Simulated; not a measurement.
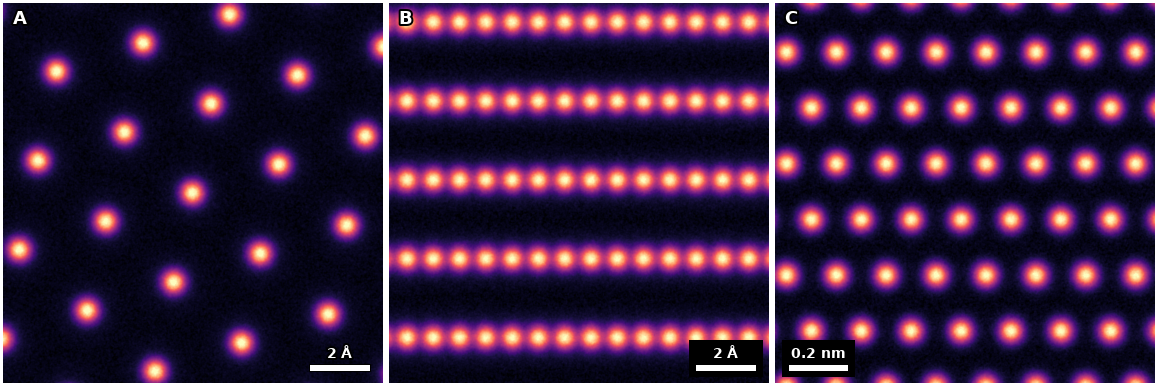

Three views of In (Im-3m, No. 229) along different zone axes. The image is simulated as a sum over atoms of Z^1.7, blurred by a 0.55 Å probe (no channelling). The probe carries 15 % of its weight in a tail 2.5 times as wide. The display is stretched by a gamma of 0.65; percentages refer to the linear signal. Shot noise was added. Model: coordinates from a relaxation with DFT, PBE, plane waves (420 eV) with PAW, scalar-relativistic; the starting structure was generated, so it need not be a known form of this composition.

```xyz
2
Lattice="3.8166 0.0000 0.0000 0.0000 3.8166 0.0000 0.0000 0.0000 3.8166" Properties=species:S:1:pos:R:3 pbc="T T T"
In    0.0000    0.0000    0.0000
In    1.9083    1.9083    1.9083
```

**Match the panels to the zone axes [111], [210] and [221].**

A is [111]: projected cell 3.12 × 3.12 Å, 120°, plane group p6mm. B is [221]: projected cell 0.90 × 2.70 Å, 90°, plane group p2mm. C is [210]: projected cell 1.71 × 2.09 Å, 114°, plane group c2mm.

Timing: the PBE relaxation behind this needed 8.9 s of wall time on one thread of Intel Xeon Platinum 8259CL (Skylake/Cascade Lake). The command was `dft run input.yaml --threads 1 --pin off --max-ram 3584MiB --backend cpu --events-out ev --progress --plain --runs-dir out`. The host was shared, and the program was a development build.
